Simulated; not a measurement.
**Run report: TiGe2, geometry relaxation**

System: TiGe2 (Fm-3m, 3 atoms in the cell).
Method: DFT PBE, scalar-relativistic, plane waves, PAW, no spin polarisation.

The structure was made by swapping elements on the sites of another compound; it need not be a known phase. It belongs to a series of runs on one base structure; here: fluorite type (Fm-3m, No. 225). Figures and captions count atoms from 1; the log counts them from 0 in places.

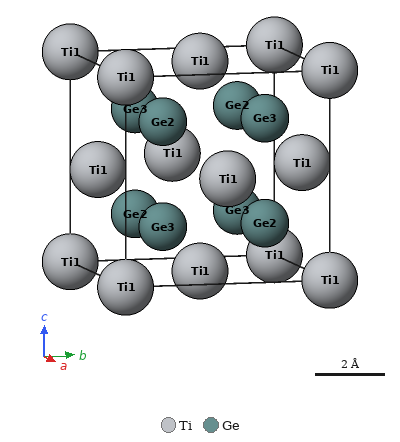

The input geometry (spheres-only view of the cell 4 times as large as that of the calculation, set on its symmetry axes, seen slightly off an axis; atoms are numbered from 1 in the order of the input).

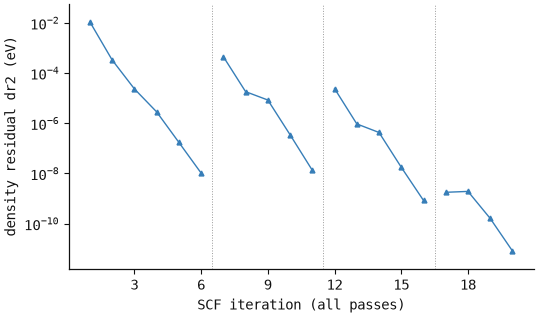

Convergence of the self-consistent field: density residual dr2 against the SCF iteration. The dotted lines part the SCF passes of the relaxation: geometry steps, rejected trials and re-solves on a re-selected basis. The passes take 6, 5, 5 and 4 iterations.

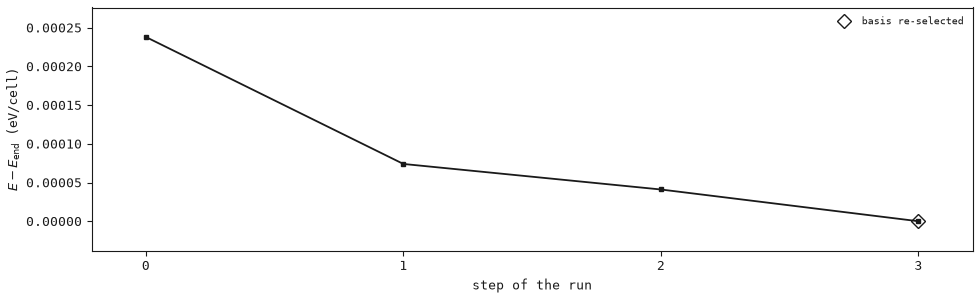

Progress of the relaxation, step by step (the first geometry is step 0 here and step 1 in the log). No atom moves by more than 0.005 Å relative to the cell. Over 2 geometry steps the energy falls by 0.2 meV per cell of the calculation. All forces vanish by symmetry, so only the cell relaxes. Pressure: 0.32 GPa at the start and 0.00 GPa at the end. A last SCF at the same geometry on a re-selected plane-wave basis shifts the energy by next to nothing (0.0 meV per cell of the calculation).

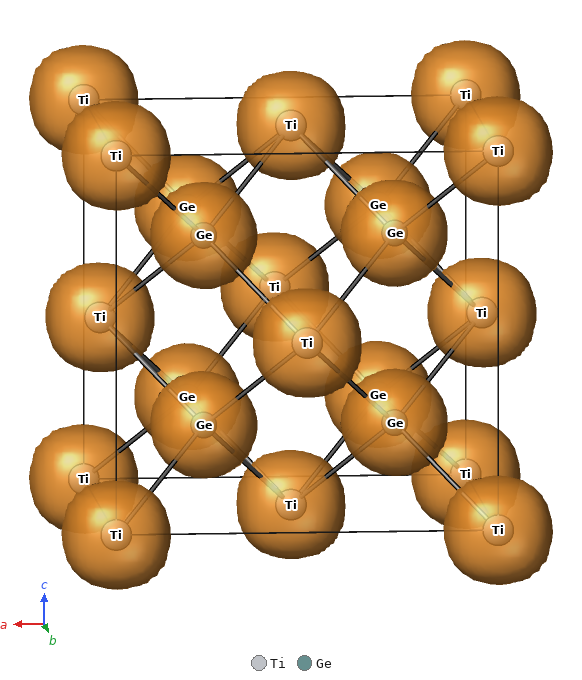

Isosurface of the valence charge density (pseudo) at 0.6 e/Å³ (orange), seen at an oblique angle. Sticks mark near contacts. The outline is the cell set on symmetry axes. At this value the density breaks into separate islands; it holds about 75 % of the electrons treated as valence (semicore included). It is pinched off along the Ti–Ge (2.68 Å) contacts. On the grid the lowest density along these lines, outside the cores, is 0.29 e/Å³ (Ti–Ge, 2.68 Å). In a PAW calculation such maps are meaningful between the atoms, not at the nuclei.

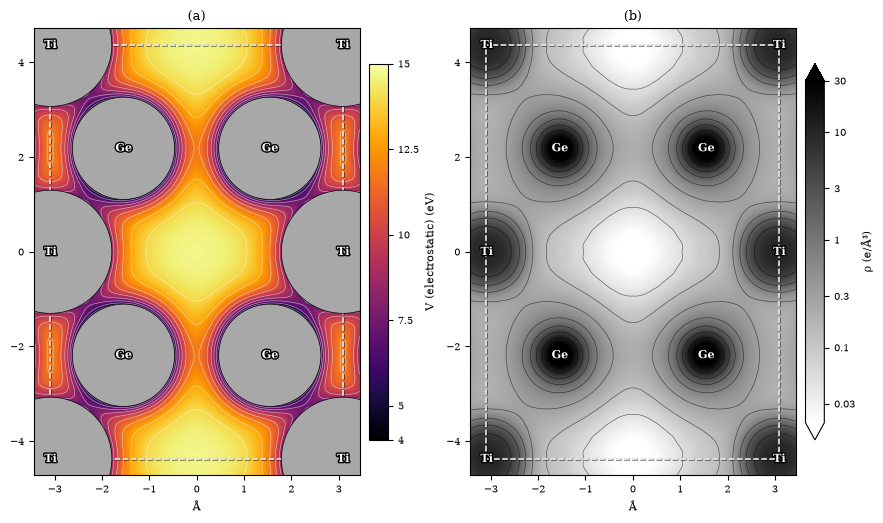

(a) electrostatic potential (local pseudopotential plus Hartree) felt by an electron; (b) valence pseudo-density on the (110) plane of the conventional cell. Grey discs, where drawn, cover atomic cores. Atoms in the plane: Ti and Ge. Ti–Ge (2.68 Å): ρ at the midpoint is about 0.29 e/Å³. Away from the nuclei the density in this plane falls to 0.02 e/Å³ at its lowest. Outside the cores the potential energy rises away from the atoms and is highest about 2.7 Å from the nearest atoms; outside the discs it spans about 10 eV, and its zero is arbitrary.

The input that produced these results follows, with the program's output.

Input file:
```yaml
crystal:
  lattice:
    - [0.0, 3.0870799131, 3.0870799131]
    - [3.0870799131, 0.0, 3.0870799131]
    - [3.0870799131, 3.0870799131, 0.0]
  atoms:
    - { symbol: Ti, position: [0.0, 0.0, 0.0] }
    - { symbol: Ge, position: [0.25, 0.25, 0.25] }
    - { symbol: Ge, position: [0.75, 0.75, 0.75] }
basis:
  ecutwfc: 420
kpoints:
  mp_grid: { grid: [14, 14, 14] }
hamiltonian:
  xc: pbe
scf:
  occupations: { method: gaussian, width: 0.1 }
output:
  forces: true
  stress: true
  eigenvalues: true
  write_density: true
  write_potential: true
  elf: true
  volumetric_format: npy
relax:
  adjacent_minimum: "off"
  f_tol: 0.01
  max_steps: 80
  cell: { stress_tol: 0.05 }
```

Launched with:
```bash
dft run input.yaml --threads 1 --pin off --max-ram 2560MiB --backend cpu --events-out ev --progress --plain --runs-dir out
```

What the program printed:
```
Engine: dft, x86_64-unknown-linux-gnu
Pseudopotentials: kind: paw
Pseudopotential: Ti, paw, valence charge 12, recommended cutoff 420 eV (normal), Ti.paw
Pseudopotential: Ge, paw, valence charge 14, recommended cutoff 420 eV (normal), Ge.paw
Functional definition: PBE
  parameter kappa = 0.804
  parameter beta = 0.06672455060314922
  exchange = pbe_x(kappa = kappa, mu = beta*pi^2/3)
  correlation = pbe_c(beta = beta)
Crystal: 3 atoms, lattice volume = 58.840 Å³
Basis set: ecut = 420 eV, 1139 PW (Γ), exchange–correlation on 60×60×60 points (8 copies of the dense FFT grid, shifted against one another)
Bands: 24, of which v1, the nominal top of the filled ones, is band 20 counted from 1 (19 counted from 0)
Symmetry: 48 space group operations
Space group: Fm-3m (ITA 225), of the structure as read, at distance tolerance 3.9e-5 Å
k-points: 104 of 2744
Non-local potential: Ti, projectors of the file, l = 0: 3, l = 1: 2, l = 2: 3, l = 3: 1
Non-local potential: Ge, projectors of the file, l = 0: 2, l = 1: 2, l = 2: 3, l = 3: 1
PAW form: soft (Blöchl's): semilocal exchange-correlation on the pseudo side does not see the compensation charge
PAW one-centre angular grid: Ti, 590 points (default); XC on 64 Gauss nodes
PAW one-centre angular grid: Ge, 590 points (default); XC on 64 Gauss nodes
Initial density: superposition of atomic densities (neutral atoms: chi_scale 0, normalization atom), corrected by the library's trained network
Initial wavefunctions: pseudopotential atomic-orbital guess
Functional: x = pbe(κ = 0.804, μ = 0.2195149727645171), c = pbe(β = 0.06672455060314922)
SCF iter   1: F=—  HF=-11089.435692 eV  |F-HF|=—  |Δ(HF+E_count)|=         —  Δρ=3.19e-3  dr2=1.10e-2  ethr=1.77e-3  ⟨swp⟩=4.9  Hψ=9830  notcnv=0
preconditioner: auto → LDOS  [metal: Δε(μ)=0.018 eV  Ē_g=17.971 eV  σ=0.100 eV  W_gap=0.10  n_scr=14 (ndim 8)  ℏωp=27.4 eV  f_vac=0.026  D(μ)=4.13/eV (n_scr^D=58)  β→1.0]
SCF iter   2: F=—  HF=-11089.434721 eV  |F-HF|=—  |Δ(HF+E_count)|=   9.71e-4  Δρ=7.31e-4  dr2=3.35e-4  ethr=2.74e-5  ⟨swp⟩=1.5  Hψ=3505  notcnv=0
SCF iter   3: F=—  HF=-11089.434826 eV  |F-HF|=—  |Δ(HF+E_count)|=   1.04e-4  Δρ=1.53e-4  dr2=2.36e-5  ethr=8.37e-7  ⟨swp⟩=2.0  Hψ=2975  notcnv=0
SCF iter   4: F=—  HF=-11089.434821 eV  |F-HF|=—  |Δ(HF+E_count)|=   4.36e-6  Δρ=6.10e-5  dr2=2.86e-6  ethr=5.90e-8  ⟨swp⟩=3.0  Hψ=4369  notcnv=0
SCF iter   5: F=—  HF=-11089.434821 eV  |F-HF|=—  |Δ(HF+E_count)|=   7.21e-7  Δρ=2.13e-5  dr2=1.74e-7  ethr=7.15e-9  ⟨swp⟩=2.0  Hψ=4172  notcnv=0
SCF iter   6: F=-11089.434821 eV  HF=-11089.434821 eV  |F-HF|=5.57e-9  |Δ(HF+E_count)|=   8.77e-8  Δρ=4.46e-6  dr2=1.04e-8  ethr=2.50e-10  ⟨swp⟩=7.6  Hψ=14851  notcnv=0
SCF 1 converged in 6 iterations: F = -11089.434821 eV  dr2 = 1.04e-8
  greatest PAW one-centre occupation: 0.999 electrons in one spin orbital (limit 2), on the Ti atom at site 0 (counted from 0), in its partial waves of l = 0
relax step   1: F+E_penalty+E_count = -11089.43482061 eV  Δ(F+E_penalty+E_count) = +0.000e0 eV  max|allowed force component| = 1.234e-17 eV/Å  Δτ_max = 0.0000 Å  P = +0.320 GPa  Ω = 58.840 Å³  (6 SCF iters, dr2 threshold 1.00e-7 eV, accepted)
Crystal: 3 atoms, lattice volume = 59.149 Å³
Initial density: handed on by an earlier stage of this run
Initial wavefunctions: those handed on with the density
iter 1 solved again at ethr=1.27e-6 eV; its pass at ethr=3.10e-3 eV (dr2=5.07e-4 eV) is discarded
SCF iter   1: F=—  HF=-11089.435045 eV  |F-HF|=—  |Δ(HF+E_count)|=         —  Δρ=6.27e-4  dr2=4.53e-4  ethr=1.27e-6  ⟨swp⟩=2.1  Hψ=10424  notcnv=0
preconditioner: auto → LDOS  [metal: Δε(μ)=0.007 eV  Ē_g=17.992 eV  σ=0.100 eV  W_gap=0.04  n_scr=14 (ndim 8)  ℏωp=27.3 eV  f_vac=0.029  D(μ)=4.11/eV (n_scr^D=58)  β→1.0]
SCF iter   2: F=—  HF=-11089.434988 eV  |F-HF|=—  |Δ(HF+E_count)|=   5.71e-5  Δρ=1.69e-4  dr2=1.83e-5  ethr=1.13e-6  ⟨swp⟩=2.0  Hψ=2806  notcnv=0
SCF iter   3: F=—  HF=-11089.434987 eV  |F-HF|=—  |Δ(HF+E_count)|=   5.17e-7  Δρ=9.89e-5  dr2=8.49e-6  ethr=4.57e-8  ⟨swp⟩=2.2  Hψ=4063  notcnv=0
SCF iter   4: F=—  HF=-11089.434985 eV  |F-HF|=—  |Δ(HF+E_count)|=   2.40e-6  Δρ=2.86e-5  dr2=3.50e-7  ethr=2.12e-8  ⟨swp⟩=2.0  Hψ=4177  notcnv=0
SCF iter   5: F=-11089.434985 eV  HF=-11089.434985 eV  |F-HF|=8.04e-10  |Δ(HF+E_count)|=   1.72e-7  Δρ=4.23e-6  dr2=1.34e-8  ethr=6.40e-10  ⟨swp⟩=8.2  Hψ=16040  notcnv=0
SCF 2 converged in 5 iterations: F = -11089.434985 eV  dr2 = 1.34e-8
relax step   2: F+E_penalty+E_count = -11089.43498471 eV  Δ(F+E_penalty+E_count) = -1.641e-4 eV  max|allowed force component| = 1.326e-16 eV/Å  Δτ_max = 0.0000 Å  P = -0.097 GPa  Ω = 59.149 Å³  energy of the carried Pulay correction = -4.966e-5 eV  (5 SCF iters, dr2 threshold 2.56e-7 eV, accepted)
Crystal: 3 atoms, lattice volume = 59.077 Å³
iter 1 solved again at ethr=6.70e-8 eV; its pass at ethr=3.10e-3 eV (dr2=2.68e-5 eV) is discarded
SCF iter   1: F=—  HF=-11089.435025 eV  |F-HF|=—  |Δ(HF+E_count)|=         —  Δρ=1.45e-4  dr2=2.42e-5  ethr=6.70e-8  ⟨swp⟩=2.2  Hψ=10430  notcnv=0
preconditioner: auto → LDOS  [metal: Δε(μ)=0.006 eV  Ē_g=17.983 eV  σ=0.100 eV  W_gap=0.03  n_scr=14 (ndim 8)  ℏωp=27.3 eV  f_vac=0.029  D(μ)=4.11/eV (n_scr^D=58)  β→1.0]
SCF iter   2: F=—  HF=-11089.435023 eV  |F-HF|=—  |Δ(HF+E_count)|=   1.04e-6  Δρ=3.84e-5  dr2=9.47e-7  ethr=6.04e-8  ⟨swp⟩=2.0  Hψ=2816  notcnv=0
SCF iter   3: F=—  HF=-11089.435018 eV  |F-HF|=—  |Δ(HF+E_count)|=   5.21e-6  Δρ=2.22e-5  dr2=4.31e-7  ethr=2.37e-9  ⟨swp⟩=2.1  Hψ=4057  notcnv=0
SCF iter   4: F=—  HF=-11089.435018 eV  |F-HF|=—  |Δ(HF+E_count)|=   1.15e-7  Δρ=6.52e-6  dr2=1.77e-8  ethr=5.83e-11  ⟨swp⟩=6.0  Hψ=15870  notcnv=0
SCF iter   5: F=-11089.435018 eV  HF=-11089.435018 eV  |F-HF|=7.28e-12  |Δ(HF+E_count)|=   1.03e-8  Δρ=1.05e-6  dr2=8.41e-10  ethr=4.41e-11  ⟨swp⟩=6.8  Hψ=13235  notcnv=0
SCF 3 converged in 5 iterations: F = -11089.435018 eV  dr2 = 8.41e-10
relax step   3: F+E_penalty+E_count = -11089.43501813 eV  Δ(F+E_penalty+E_count) = -3.342e-5 eV  max|allowed force component| = 1.187e-16 eV/Å  Δτ_max = 0.0000 Å  P = -0.001 GPa  Ω = 59.077 Å³  energy of the carried Pulay correction = -3.813e-5 eV  (5 SCF iters, dr2 threshold 2.33e-8 eV, accepted)
Initial wavefunctions: pseudopotential atomic-orbital guess (no wavefunctions were taken with the density)
iter 1 solved again at ethr=4.09e-8 eV; its pass at ethr=3.10e-3 eV (dr2=1.63e-5 eV) is discarded
SCF iter   1: F=—  HF=-11089.435060 eV  |F-HF|=—  |Δ(HF+E_count)|=         —  Δρ=3.21e-6  dr2=1.78e-9  ethr=4.09e-8  ⟨swp⟩=3.2  Hψ=15706  notcnv=0
eigensolver tolerance schedule: the retry pair's looser diagonalisation over-reported the residual by 9172.90 of it (diagonalisation noise at 0.14 of the residual, at the tolerance the schedule requests for it); recorded, not acted on — ethr = c·dr2/N_el stays at c = 1.0e-1
preconditioner: auto → LDOS  [metal: Δε(μ)=0.007 eV  Ē_g=17.985 eV  σ=0.100 eV  W_gap=0.04  n_scr=14 (ndim 8)  ℏωp=27.3 eV  f_vac=0.029  D(μ)=4.11/eV (n_scr^D=58)  β→1.0]
SCF iter   2: F=—  HF=-11089.435059 eV  |F-HF|=—  |Δ(HF+E_count)|=   9.79e-7  Δρ=2.47e-6  dr2=1.93e-9  ethr=4.46e-12  ⟨swp⟩=3.4  Hψ=6269  notcnv=0
SCF iter   3: F=—  HF=-11089.435059 eV  |F-HF|=—  |Δ(HF+E_count)|=   2.86e-9  Δρ=5.16e-7  dr2=1.61e-10  ethr=4.46e-12  ⟨swp⟩=2.0  Hψ=4177  notcnv=0
SCF iter   4: F=-11089.435059 eV  HF=-11089.435059 eV  |F-HF|=9.09e-12  |Δ(HF+E_count)|=  9.09e-11  Δρ=1.16e-7  dr2=8.13e-12  ethr=1.00e-12  ⟨swp⟩=4.0  Hψ=11602  notcnv=0
SCF 4 converged in 4 iterations: F = -11089.435059 eV  dr2 = 8.13e-12
relax step   4: F+E_penalty+E_count = -11089.43505937 eV  Δ(F+E_penalty+E_count) = -4.123e-5 eV  max|allowed force component| = 1.234e-16 eV/Å  Δτ_max = 0.0000 Å  P = -0.001 GPa  Ω = 59.077 Å³  stress off target by 1.14e-3 GPa  SCF on the basis re-selected at this cell (its energy is not comparable with the rows above)  (4 SCF iters)
basis re-selected at this cell: Δ(F+E_penalty+E_count) = -4.123e-5 eV, ΔP = -0.000 GPa vs the last step (what re-selecting the basis moved, of the pressure what is left beyond the Pulay correction that the steps carried, after the strain that the cell walked since its last selection, with what the two solves' SCF thresholds leave and, on support functions, any second-order correction that the steps lacked; it is no measure of the basis error at this ecutwfc). This SCF's stress stands 1.14e-3 GPa from its target on what of the cell is left free (relax.cell.stress_tol is 5.00e-2 GPa) and its largest allowed force component is 1.23e-16 eV/Å (relax.f_tol is 1.00e-2 eV/Å): within both
SCF converged after 4 iterations
Free energy (F): -11089.435059 eV
Harris-Foulkes:  -11089.435059 eV  (|F-HF|=9.09e-12)
Internal energy: -11089.414497 eV  (E = F + TS)
E sigma→0 (E₀):  -11089.424778 eV
Entropy (-TS):   -0.020562 eV (-6.854 meV/atom)
Fermi energy:    10.708563 eV
--- Per-component energies (eV) ---
  E_band       = -426.762999
  E_kinetic    = 494.885424
  E_local      = -5492.681670  (includes V_loc(G=0)·N_el)
  E_nonlocal   = 843.419762
  E_hartree    = 2385.547458
  E_xc         = -248.558299
  E_vxc        = -251.048111  (∫ρ·V_xc dr)
  E_paw        = -5085.088869  (= ΣΔE_a)
  E_vpaw       = -792.434156  (= ΣTr[D̂ρ^β])
  E_aug_tail   = 0.000703  (compensation charges beyond the density's cutoff)
  E_ewald      = -3986.939006
  E_smearing   = -0.020562  (= −TS)
  E_closure    = 0.000000  (closes the sum)
  Σ components = -11089.435059   (vs F -11089.435059, Δ=0.00e0)
--- Forces (eV/Å), atoms counted from 1 ---
  atom   1  Ti     0.00000000     0.00000000     0.00000000
  atom   2  Ge    -0.00000000     0.00000000     0.00000000
  atom   3  Ge     0.00000000    -0.00000000    -0.00000000
  max |Σ_I F_I| component: 1.85e-17 eV/Å
--- Stress (GPa, compression-positive) ---
       -0.001143      -0.000000       0.000000
       -0.000000      -0.001143       0.000000
        0.000000      -0.000000      -0.001143
  P = ⅓ Tr σ = -0.0011 GPa (-0.011 kbar)
--- Band table (eV; the first three rows and the last of 104) ---
  k-point 0: bands = ["-46.4463", "-22.7485", "-22.7485", "-22.7485", "-13.7610", "-13.7610", "-13.7338", "-13.7338", "-13.7338", "-13.6983", "-13.6983", "-13.6983", "-13.6515", "-13.6515", "-0.7171", "6.3961", "7.7103", "7.7103", "7.7103", "11.0141", "11.0141", "14.1032", "14.1032", "14.1032"]
  k-point 1: bands = ["-46.4463", "-22.7490", "-22.7485", "-22.7485", "-13.7597", "-13.7597", "-13.7340", "-13.7334", "-13.7334", "-13.6988", "-13.6988", "-13.6985", "-13.6529", "-13.6529", "-0.6601", "5.9835", "7.7423", "7.7423", "8.1514", "10.9508", "10.9508", "13.6285", "13.9574", "13.9574"]
  k-point 2: bands = ["-46.4462", "-22.7505", "-22.7487", "-22.7487", "-13.7556", "-13.7556", "-13.7342", "-13.7322", "-13.7322", "-13.7000", "-13.7000", "-13.6992", "-13.6570", "-13.6570", "-0.4905", "5.2741", "7.8346", "7.8346", "8.9304", "10.7923", "10.7923", "12.6939", "13.5452", "13.5452"]
  k-point 103: bands = ["-46.4456", "-22.7565", "-22.7548", "-22.7517", "-13.7396", "-13.7344", "-13.7325", "-13.7258", "-13.7167", "-13.7157", "-13.7100", "-13.7040", "-13.6809", "-13.6722", "2.2434", "2.5672", "6.1111", "6.6219", "9.3657", "9.9716", "10.6650", "11.4101", "11.9717", "13.8189"]
--- Relaxed structure (3 steps of the walk, 3 accepted, 1 SCFs on fresh bases) ---
  F+E_penalty+E_count = -11089.43505937 eV   max|allowed force component| = 1.234e-16 eV/Å   (the final SCF, on the basis selected at the relaxed cell)
  cell:  # Å, volume = 59.0774 Å³
    - [3.82152902467169e-35, 3.0912238568325017, 3.0912238568325017]
    - [3.0912238568325017, 4.076297626316472e-34, 3.0912238568325017]
    - [3.0912238568325017, 3.0912238568325017, -1.7833802115134568e-34]
  atoms:
    - { symbol: Ti, position: [1.0103328815514112e-36, 2.678820633513784e-35, 6.78801539012179e-36] }
    - { symbol: Ge, position: [0.25, 0.25, 0.25] }
    - { symbol: Ge, position: [0.7500000000000001, 0.7500000000000001, 0.7500000000000001] }
```

Trajectory as extended XYZ (Å, eV, eV/Å), 4 frames, from step=1 to step=4:
```
3
Lattice="0.0000 3.0871 3.0871 3.0871 0.0000 3.0871 3.0871 3.0871 0.0000" Properties=species:S:1:pos:R:3:forces:R:3 step=1 energy=-11089.43482 pressure_GPa=0.32
Ti    0.0000    0.0000    0.0000    0.0000   0.0000   0.0000
Ge    1.5435    1.5435    1.5435    0.0000   0.0000   0.0000
Ge    4.6306    4.6306    4.6306    0.0000   0.0000   0.0000
3
Lattice="0.0000 3.0925 3.0925 3.0925 0.0000 3.0925 3.0925 3.0925 0.0000" Properties=species:S:1:pos:R:3:forces:R:3 step=2 energy=-11089.43498 pressure_GPa=-0.10
Ti    0.0000    0.0000    0.0000    0.0000   0.0000   0.0000
Ge    1.5462    1.5462    1.5462    0.0000   0.0000   0.0000
Ge    4.6387    4.6387    4.6387    0.0000   0.0000   0.0000
3
Lattice="0.0000 3.0912 3.0912 3.0912 0.0000 3.0912 3.0912 3.0912 0.0000" Properties=species:S:1:pos:R:3:forces:R:3 step=3 energy=-11089.43502 pressure_GPa=-0.00
Ti    0.0000    0.0000    0.0000    0.0000   0.0000   0.0000
Ge    1.5456    1.5456    1.5456    0.0000   0.0000   0.0000
Ge    4.6368    4.6368    4.6368    0.0000   0.0000   0.0000
3
Lattice="0.0000 3.0912 3.0912 3.0912 0.0000 3.0912 3.0912 3.0912 0.0000" Properties=species:S:1:pos:R:3:forces:R:3 step=4 energy=-11089.43506 pressure_GPa=-0.00
Ti    0.0000    0.0000    0.0000    0.0000   0.0000   0.0000
Ge    1.5456    1.5456    1.5456    0.0000   0.0000   0.0000
Ge    4.6368    4.6368    4.6368    0.0000   0.0000   0.0000
```

Results in brief:

```json
{"quantity": "outcome", "value": "converged"}
{"quantity": "space group (tolerance 0.01 Å)", "value": "Fm-3m (225)"}
{"quantity": "electrons treated", "value": "40"}
{"quantity": "free energy", "value": "−11089.4351 eV"}
{"quantity": "Fermi energy", "value": "10.709 eV"}
{"quantity": "gap on the k-point mesh", "value": "none (metallic)"}
{"quantity": "pressure", "value": "0.00 GPa"}
{"quantity": "final volume", "value": "59.08 Å³"}
{"quantity": "largest force (length of the vector) at the end", "value": "under 0.001 eV/Å"}
{"quantity": "final cell", "value": "a = 4.372 Å, b = 4.372 Å, c = 4.372 Å, α = 60.00°, β = 60.00°, γ = 60.00°"}
{"quantity": "hardware", "value": "1 thread of Intel Xeon @ 2.50GHz (Skylake/Cascade Lake), 192 GiB of memory available, shared host"}
{"quantity": "wall time", "value": "41 s"}
{"quantity": "peak memory", "value": "0.5 GiB"}
```
